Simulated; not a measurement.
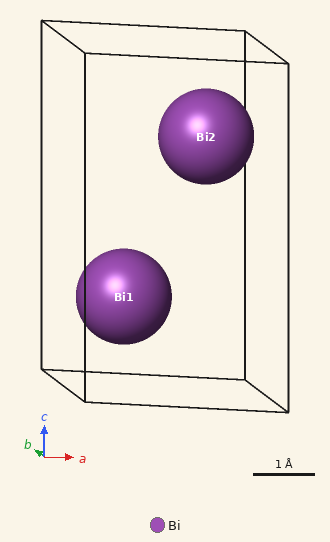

The structure (spheres-only view of the cell of the calculation, seen slightly off an axis; atoms are numbered from 1 in the order of the input). An atom can appear more than once, as a periodic image.

## Band-structure calculation, with input and output: Bi

- system: Bi (P6₃/mmc, 2 atoms in the cell)
- method: DFT, PBE, PAW with the program's default frozen-core files, scalar-relativistic, no spin polarisation

It belongs to a series of runs on one base structure; here: volume scaled by 1, PAW files. Figures and captions count atoms from 1; the log counts them from 0 in places.

## Input file
```yaml
crystal:
  lattice:
    - [3.54126697, 0.0, 0.0]
    - [-1.770633485, 3.0668271576, 0.0]
    - [0.0, 0.0, 5.8382415133]
  atoms:
    - { symbol: Bi, position: [0.3333333333, 0.6666666667, 0.25] }
    - { symbol: Bi, position: [0.6666666667, 0.3333333333, 0.75] }
kpoints:
  mp_grid: { grid: [14, 14, 8] }
  band_path:
    path:
      - [0.0, 0.0, 0.0]
      - [0.5, 0.0, 0.0]
      - [0.3333333333, 0.3333333333, 0.0]
      - [0.0, 0.0, 0.0]
      - [0.0, 0.0, 0.5]
      - [0.5, 0.0, 0.5]
      - [0.3333333333, 0.3333333333, 0.5]
      - [0.0, 0.0, 0.5]
      - [0.5, 0.0, 0.5]
    npoints: 8
scf:
  occupations: { method: fermi_dirac, width: 0.05 }
hamiltonian:
  xc: pbe
  pseudopotentials: { kind: paw }
output:
  forces: true
  stress: true
  eigenvalues: true
  populations: true
  dos: { projected: true, de: 0.2, e_range: [-14, 8] }
  write_density: true
  write_potential: true
  elf: true
  volumetric_format: npy
```

Run on 1 thread of Arm Neoverse V1, 24 GiB of memory available, shared host.

Launched with:
```bash
dft run input.yaml --threads 1 --pin off --max-ram 2048MiB --backend cpu --events-out ev --progress --plain --runs-dir out
```

## Log
```
Engine: dft, aarch64-unknown-linux-gnu
Pseudopotentials: kind: paw
Pseudopotential: Bi, paw, valence charge 15, recommended cutoff 420 eV (normal), Bi.paw
Functional definition: PBE
  parameter kappa = 0.804
  parameter beta = 0.06672455060314922
  exchange = pbe_x(kappa = kappa, mu = beta*pi^2/3)
  correlation = pbe_c(beta = beta)
Crystal: 2 atoms, lattice volume = 63.406 Å³
Basis set: ecut = 420 eV, 1237 PW (Γ), exchange–correlation on 48×48×80 points (8 copies of the dense FFT grid, shifted against one another)
Bands: 19, of which v1, the nominal top of the filled ones, is band 15 counted from 1 (14 counted from 0)
Symmetry: 24 space group operations
Space group: P63/mmc (ITA 194), of the structure as read, at distance tolerance 4.0e-5 Å
k-points: 120 of 1568
Non-local potential: Bi, projectors of the file, l = 0: 2, l = 1: 2, l = 2: 2, l = 3: 2
PAW form: soft (Blöchl's): semilocal exchange-correlation on the pseudo side does not see the compensation charge
PAW one-centre angular grid: Bi, 590 points (default); XC on 64 Gauss nodes
Initial density: superposition of atomic densities (neutral atoms: chi_scale 0, normalization atom), corrected by the library's trained network
Initial wavefunctions: pseudopotential atomic-orbital guess
Functional: x = pbe(κ = 0.804, μ = 0.2195149727645171), c = pbe(β = 0.06672455060314922)
SCF iter   1: F=—  HF=-24792.824315 eV  |F-HF|=—  |Δ(HF+E_count)|=         —  Δρ=1.30e-3  dr2=1.00e-3  ethr=1.77e-3  ⟨swp⟩=6.3  Hψ=11027  notcnv=0
preconditioner: auto → Kerker (q_TF=auto, 2.408 Å⁻¹)  [metal: Δε(μ)=0.023 eV  Ē_g=20.329 eV  σ=0.050 eV  W_gap=0.11  n_scr=22 (ndim 8)  ℏωp=25.5 eV  f_vac=0.000  D(μ)=1.43/eV (n_scr^D=2)]
SCF iter   2: F=—  HF=-24792.823325 eV  |F-HF|=—  |Δ(HF+E_count)|=   9.89e-4  Δρ=7.82e-4  dr2=3.56e-4  ethr=3.35e-6  ⟨swp⟩=2.3  Hψ=4994  notcnv=0  defer=2
SCF iter   3: F=—  HF=-24792.823511 eV  |F-HF|=—  |Δ(HF+E_count)|=   1.86e-4  Δρ=3.13e-4  dr2=7.32e-5  ethr=1.19e-6  ⟨swp⟩=2.0  Hψ=2583  notcnv=0  defer=2
SCF iter   4: F=—  HF=-24792.823534 eV  |F-HF|=—  |Δ(HF+E_count)|=   2.26e-5  Δρ=1.07e-4  dr2=4.14e-6  ethr=2.44e-7  ⟨swp⟩=2.0  Hψ=2846  notcnv=0  defer=2
iter 5 did not close the SCF: its close was put off for the readings that it lacked (scf_convergence_deferred on its scf_iter line)
SCF iter   5: F=-24792.823535 eV  HF=-24792.823535 eV  |F-HF|=5.08e-8  |Δ(HF+E_count)|=   1.04e-6  Δρ=1.21e-5  dr2=6.03e-8  ethr=1.38e-8  ⟨swp⟩=2.0  Hψ=4049  notcnv=0  defer=2
SCF iter   6: F=-24792.823535 eV  HF=-24792.823535 eV  |F-HF|=1.23e-8  |Δ(HF+E_count)|=   7.23e-8  Δρ=6.73e-6  dr2=1.57e-8  ethr=2.01e-10  ⟨swp⟩=7.3  Hψ=15234  notcnv=0
SCF 1 converged in 6 iterations: F = -24792.823535 eV  dr2 = 1.57e-8
  greatest PAW one-centre occupation: 0.988 electrons in one spin orbital (limit 2), on the Bi atom at site 1 (counted from 0), in its partial waves of l = 2
NSCF: frozen V_eff on 65 k-points
SCF converged after 6 iterations
Free energy (F): -24792.823535 eV
Harris-Foulkes:  -24792.823535 eV  (|F-HF|=1.23e-8)
Internal energy: -24792.812096 eV  (E = F + TS)
E sigma→0 (E₀):  -24792.817815 eV
Entropy (-TS):   -0.011439 eV (-5.720 meV/atom)
Fermi energy:    11.547302 eV
--- Per-component energies (eV) ---
  E_band       = -172.567355
  E_kinetic    = 603.454403
  E_local      = -2826.405495  (includes V_loc(G=0)·N_el)
  E_nonlocal   = 1119.858497
  E_hartree    = 895.404446
  E_xc         = -302.725288
  E_vxc        = -288.611482  (∫ρ·V_xc dr)
  E_paw        = -21325.840270  (= ΣΔE_a)
  E_vpaw       = -571.676641  (= ΣTr[D̂ρ^β])
  E_aug_tail   = -0.000855  (compensation charges beyond the density's cutoff)
  E_ewald      = -2956.557534
  E_smearing   = -0.011439  (= −TS)
  E_closure    = 0.000000  (closes the sum)
  Σ components = -24792.823535   (vs F -24792.823535, Δ=0.00e0)
--- Forces (eV/Å), atoms counted from 1 ---
  atom   1  Bi     0.00000000    -0.00000000     0.00000000
  atom   2  Bi    -0.00000000     0.00000000     0.00000000
  max |Σ_I F_I| component: 9.25e-18 eV/Å
--- Stress (GPa, compression-positive) ---
        0.000748       0.000000       0.000000
        0.000000       0.000748       0.000000
        0.000000       0.000000       0.008268
  P = ⅓ Tr σ = 0.0033 GPa (0.033 kbar)
--- Band table (eV; the first three rows and the last of 120) ---
  k-point 0: bands = ["-11.5628", "-11.5522", "-11.5407", "-11.5407", "-11.5330", "-11.5330", "-11.5121", "-11.5121", "-11.4313", "-11.4313", "-1.9345", "0.7663", "6.3354", "14.8953", "14.8953", "16.3005", "16.3744", "16.3744", "18.5269"]
  k-point 1: bands = ["-11.5623", "-11.5524", "-11.5438", "-11.5438", "-11.5345", "-11.5345", "-11.5057", "-11.5057", "-11.4332", "-11.4332", "-1.8696", "0.5769", "6.6722", "14.9457", "14.9457", "15.4402", "16.3136", "16.3136", "18.5821"]
  k-point 2: bands = ["-11.5607", "-11.5531", "-11.5480", "-11.5480", "-11.5384", "-11.5384", "-11.4919", "-11.4919", "-11.4389", "-11.4389", "-1.6765", "0.1205", "7.5688", "13.7848", "15.0918", "15.0918", "16.1413", "16.1413", "18.7493"]
  k-point 119: bands = ["-11.5629", "-11.5629", "-11.5117", "-11.5117", "-11.4901", "-11.4901", "-11.4612", "-11.4612", "-11.4270", "-11.4270", "1.6531", "1.6531", "7.7124", "7.7124", "9.0049", "9.0049", "14.1474", "14.1474", "18.5688"]
--- Löwdin populations: 2 sites ---
  site symbol       q [e]
     0     Bi     14.9548
     1     Bi     14.9548
  spilling = 0.003014 (of n_electrons = 30.000000)
```

## File dos.tsv
```
# E-E_F[eV]	g_bin_mean(E)[states/eV]	N(E)
# format = dft-dos/2
# fermi_ev = 11.547302
# fermi_mp_grid = 14 14 8
# fermi_mp_shift = 0 0 0
# tetrahedron_fermi_ev = 11.571994
# g_bin_mean(E): the states in a bin one row spacing wide, centred on E, divided by that spacing. States that the method places at a single energy (under output.dos.method: tetrahedron, those of a tetrahedron whose four corners have one energy) are counted whole in the row whose bin holds that energy (on the edge of two bins, in the lower row). The sum of g_bin_mean over a run of rows, times the row spacing, is the number of states from half a spacing under the first of them to half a spacing over the last (a plain sum, not the trapezoid rule).
-14.000000	0.000000e0	2.000000e1
-13.800000	0.000000e0	2.000000e1
-13.600000	0.000000e0	2.000000e1
-13.400000	9.242894e-2	2.000357e1
-13.200000	2.395275e-1	2.004011e1
-13.000000	3.257135e-1	2.009670e1
-12.800000	3.979216e-1	2.016981e1
-12.600000	4.658195e-1	2.025584e1
-12.400000	5.298418e-1	2.035579e1
-12.200000	5.938936e-1	2.046791e1
-12.000000	6.631804e-1	2.059362e1
-11.800000	7.363660e-1	2.073337e1
-11.600000	8.184007e-1	2.088855e1
-11.400000	9.188353e-1	2.106165e1
-11.200000	1.049235e0	2.125761e1
-11.000000	1.230624e0	2.148349e1
-10.800000	1.641687e0	2.176305e1
-10.600000	1.725125e0	2.211362e1
-10.400000	1.733847e0	2.246012e1
-10.200000	1.773166e0	2.280817e1
-10.000000	1.846115e0	2.316425e1
-9.800000	2.822283e0	2.360636e1
-9.600000	3.959891e-1	2.400000e1
-9.400000	0.000000e0	2.400000e1
-9.200000	0.000000e0	2.400000e1
-9.000000	0.000000e0	2.400000e1
-8.800000	0.000000e0	2.400000e1
-8.600000	0.000000e0	2.400000e1
-8.400000	0.000000e0	2.400000e1
-8.200000	0.000000e0	2.400000e1
-8.000000	0.000000e0	2.400000e1
-7.800000	0.000000e0	2.400000e1
-7.600000	0.000000e0	2.400000e1
-7.400000	0.000000e0	2.400000e1
-7.200000	0.000000e0	2.400000e1
-7.000000	0.000000e0	2.400000e1
-6.800000	0.000000e0	2.400000e1
-6.600000	0.000000e0	2.400000e1
-6.400000	0.000000e0	2.400000e1
-6.200000	0.000000e0	2.400000e1
-6.000000	0.000000e0	2.400000e1
-5.800000	0.000000e0	2.400000e1
-5.600000	0.000000e0	2.400000e1
-5.400000	0.000000e0	2.400000e1
-5.200000	6.232930e-3	2.400000e1
-5.000000	5.910232e-2	2.400555e1
-4.800000	3.244949e-1	2.403101e1
-4.600000	7.032550e-1	2.414173e1
-4.400000	1.077999e0	2.431626e1
-4.200000	1.293887e0	2.455858e1
-4.000000	1.560699e0	2.484041e1
-3.800000	2.085673e0	2.521859e1
-3.600000	1.826658e0	2.560962e1
-3.400000	1.422244e0	2.594262e1
-3.200000	1.061824e0	2.618112e1
-3.000000	1.122818e0	2.639119e1
-2.800000	1.410647e0	2.664364e1
-2.600000	1.252971e0	2.692762e1
-2.400000	8.395137e-1	2.712856e1
-2.200000	8.951742e-1	2.729258e1
-2.000000	1.303354e0	2.751267e1
-1.800000	1.394944e0	2.778964e1
-1.600000	1.168607e0	2.805282e1
-1.400000	1.132862e0	2.827236e1
-1.200000	1.155968e0	2.850324e1
-1.000000	1.298808e0	2.874512e1
-0.800000	1.237029e0	2.900553e1
-0.600000	1.196950e0	2.924691e1
-0.400000	1.225083e0	2.948954e1
-0.200000	1.182011e0	2.972935e1
0.000000	1.252392e0	2.996901e1
0.200000	1.453412e0	3.023874e1
0.400000	1.583633e0	3.054399e1
0.600000	1.658786e0	3.087074e1
0.800000	1.678960e0	3.120452e1
1.000000	1.658836e0	3.154208e1
1.200000	1.543901e0	3.186051e1
1.400000	1.531293e0	3.216577e1
1.600000	1.638167e0	3.247982e1
1.800000	1.809502e0	3.282585e1
2.000000	1.747799e0	3.318440e1
2.200000	1.931532e0	3.354486e1
2.400000	2.100865e0	3.395375e1
2.600000	1.718996e0	3.435125e1
2.800000	1.322611e0	3.464672e1
3.000000	1.171750e0	3.489352e1
3.200000	1.047975e0	3.511882e1
3.400000	8.718979e-1	3.530788e1
3.600000	7.507748e-1	3.547057e1
3.800000	6.246297e-1	3.560736e1
4.000000	5.354009e-1	3.572247e1
4.200000	4.892520e-1	3.582451e1
4.400000	4.178396e-1	3.591629e1
4.600000	3.462803e-1	3.599223e1
4.800000	2.418580e-1	3.605326e1
5.000000	2.224642e-1	3.609262e1
5.200000	4.359994e-1	3.615463e1
5.400000	6.802212e-1	3.626592e1
5.600000	9.782187e-1	3.643685e1
5.800000	9.911595e-1	3.663676e1
6.000000	9.597443e-1	3.683265e1
6.200000	8.736990e-1	3.701739e1
6.400000	7.927292e-1	3.718206e1
6.600000	7.334532e-1	3.733530e1
6.800000	6.682686e-1	3.747541e1
7.000000	6.523262e-1	3.760410e1
7.200000	6.592910e-1	3.774004e1
7.400000	4.871893e-1	3.785666e1
7.600000	3.949468e-1	3.794031e1
7.800000	9.885947e-2	3.799310e1
8.000000	4.276595e-3	3.800000e1
```

## File rho_z.tsv
```
# z_ang	rho[e/angstrom^3]
# format = dft-planar-average/11
# lattice	3.541266970	0.000000000	0.000000000
# lattice	-1.770633485	3.066827158	0.000000000
# lattice	0.000000000	0.000000000	5.838241513
# sites	2
# site	83	0.000000000	2.044551438	1.459560378
# site	83	1.770633485	1.022275719	4.378681135
0.000000	1.064332e-1
0.145956	1.121945e-1
0.291912	1.305939e-1
0.437868	1.660661e-1
0.583824	2.262849e-1
0.729780	3.372334e-1
0.875736	5.105042e-1
1.021692	7.138976e-1
1.167648	9.023176e-1
1.313604	1.036317e0
1.459560	1.085583e0
1.605516	1.036317e0
1.751472	9.023176e-1
1.897428	7.138976e-1
2.043385	5.105042e-1
2.189341	3.372334e-1
2.335297	2.262849e-1
2.481253	1.660661e-1
2.627209	1.305939e-1
2.773165	1.121945e-1
2.919121	1.064332e-1
3.065077	1.121945e-1
3.211033	1.305939e-1
3.356989	1.660661e-1
3.502945	2.262849e-1
3.648901	3.372334e-1
3.794857	5.105042e-1
3.940813	7.138976e-1
4.086769	9.023176e-1
4.232725	1.036317e0
4.378681	1.085583e0
4.524637	1.036317e0
4.670593	9.023176e-1
4.816549	7.138976e-1
4.962505	5.105042e-1
5.108461	3.372334e-1
5.254417	2.262849e-1
5.400373	1.660661e-1
5.546329	1.305939e-1
5.692285	1.121945e-1
```

## File v_z.tsv
```
# z_ang	v_es[eV]	v_tot[eV]
# format = dft-planar-average/11
# xc	pbe
# density_cutoff_ev	1680
# datasets	Bi=:simpson_from_first_knot:soft
# lattice	3.541266970	0.000000000	0.000000000
# lattice	-1.770633485	3.066827158	0.000000000
# lattice	0.000000000	0.000000000	5.838241513
# sites	2
# site	83	0.000000000	2.044551438	1.459560378
# site	83	1.770633485	1.022275719	4.378681135
0.000000	1.282619e1	5.151979e0
0.145956	1.261820e1	4.858857e0
0.291912	1.197518e1	3.948721e0
0.437868	1.081966e1	2.330301e0
0.583824	9.009584e0	-1.395557e-1
0.729780	6.306763e0	-3.660070e0
0.875736	2.763968e0	-8.022423e0
1.021692	-9.609718e-1	-1.243068e1
1.167648	-4.066215e0	-1.604699e1
1.313604	-6.039307e0	-1.834693e1
1.459560	-6.703454e0	-1.912945e1
1.605516	-6.039307e0	-1.834693e1
1.751472	-4.066215e0	-1.604699e1
1.897428	-9.609718e-1	-1.243068e1
2.043385	2.763968e0	-8.022423e0
2.189341	6.306763e0	-3.660070e0
2.335297	9.009584e0	-1.395557e-1
2.481253	1.081966e1	2.330301e0
2.627209	1.197518e1	3.948721e0
2.773165	1.261820e1	4.858857e0
2.919121	1.282619e1	5.151979e0
3.065077	1.261820e1	4.858857e0
3.211033	1.197518e1	3.948721e0
3.356989	1.081966e1	2.330301e0
3.502945	9.009584e0	-1.395557e-1
3.648901	6.306763e0	-3.660070e0
3.794857	2.763968e0	-8.022423e0
3.940813	-9.609718e-1	-1.243068e1
4.086769	-4.066215e0	-1.604699e1
4.232725	-6.039307e0	-1.834693e1
4.378681	-6.703454e0	-1.912945e1
4.524637	-6.039307e0	-1.834693e1
4.670593	-4.066215e0	-1.604699e1
4.816549	-9.609718e-1	-1.243068e1
4.962505	2.763968e0	-8.022423e0
5.108461	6.306763e0	-3.660070e0
5.254417	9.009584e0	-1.395557e-1
5.400373	1.081966e1	2.330301e0
5.546329	1.197518e1	3.948721e0
5.692285	1.261820e1	4.858857e0
```

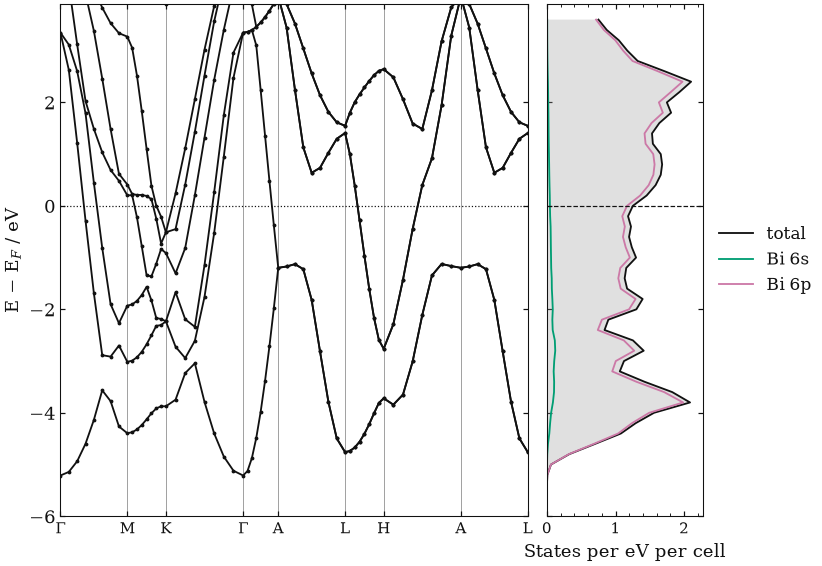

Band structure along Γ–M–K–Γ–A–L–H–A–L and density of states (projected on Löwdin-orthogonalised atomic shells), with energies from the Fermi level. Bands cross the Fermi level: a metal at this level of theory.

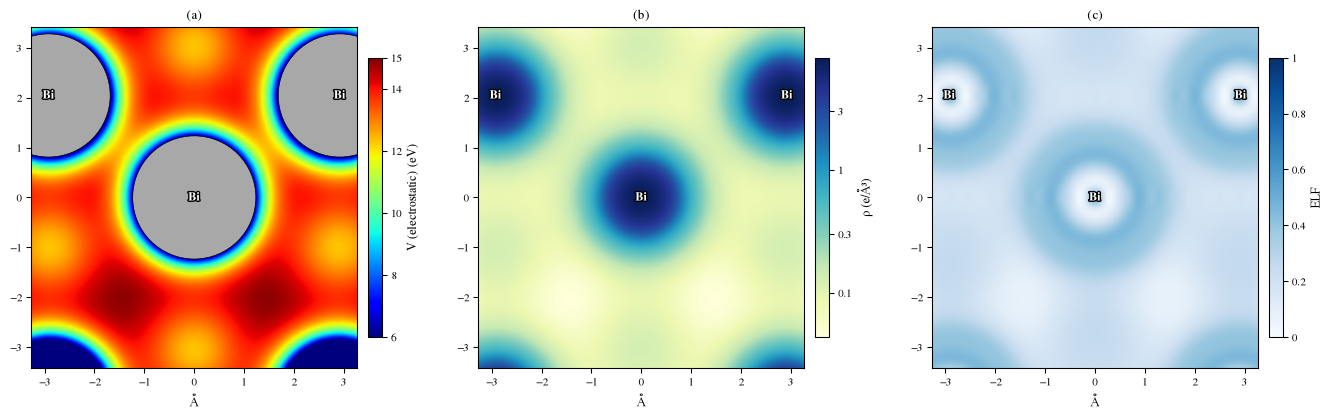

(a) electrostatic potential energy of an electron; (b) valence pseudo-density; (c) ELF on the (110) plane of the conventional cell. Grey discs, where drawn, cover atomic cores. The section cuts through Bi sites. Bi–Bi (3.56 Å): ρ is about 0.13 e/Å³ halfway; the ELF is about 0.25 at the midpoint (no shared electron pair). Away from the nuclei the density in this plane falls to 0.04 e/Å³ at its lowest. The strong features right at Bi lie inside the PAW spheres (semicore, d or f shells) and say nothing about bonding. Outside the cores the potential energy rises away from the atoms and is highest about 2.5 Å from the nearest atoms; outside the discs it spans about 9 eV, and its zero is arbitrary. Core electrons are frozen (PAW), so the fields are smoothed inside the atomic spheres.

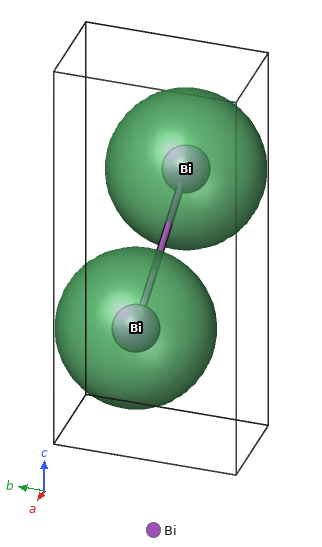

Isosurface of the valence pseudo-density at 0.3 e/Å³ (green), seen at an oblique angle. Sticks mark near contacts. The outline is the cell set on symmetry axes. At this value the density breaks into separate islands; it holds about 80 % of the electrons treated as valence (semicore included). It is pinched off along the Bi–Bi (3.54 Å) contacts. On the grid the lowest density along these lines, outside the cores, is 0.13 e/Å³ (Bi–Bi, 3.54 Å).

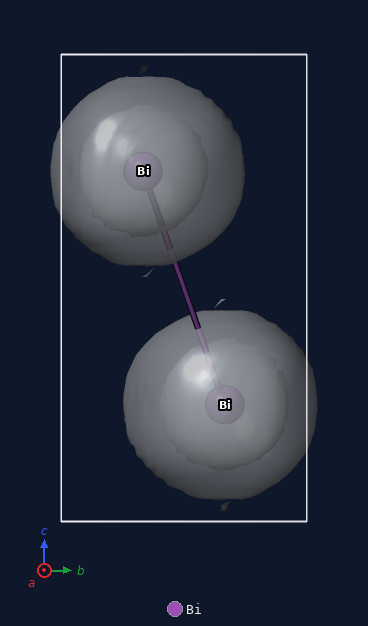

Isosurface of the electron localisation function at 0.4 (grey), seen along the a axis. Core shells and regions of very low density are left out. Sticks mark near contacts. The outline is the cell set on symmetry axes. Profiles from the grid: Bi–Bi (3.54 Å): the ELF is about 0.25 at the midpoint; no localised pair between them.

## Key numbers

```tsv
quantity	value
outcome	converged
space group (tolerance 0.01 Å)	P6₃/mmc (194)
electrons treated	30
free energy	−24792.8235 eV
Fermi energy	11.547 eV
pressure	0.00 GPa
electronic character	metal
largest force (length of the vector)	under 0.001 eV/Å
wall time	12 s
peak memory	0.38 GiB
```

## Remarks

Spin–orbit coupling is left out, which matters for Bi.
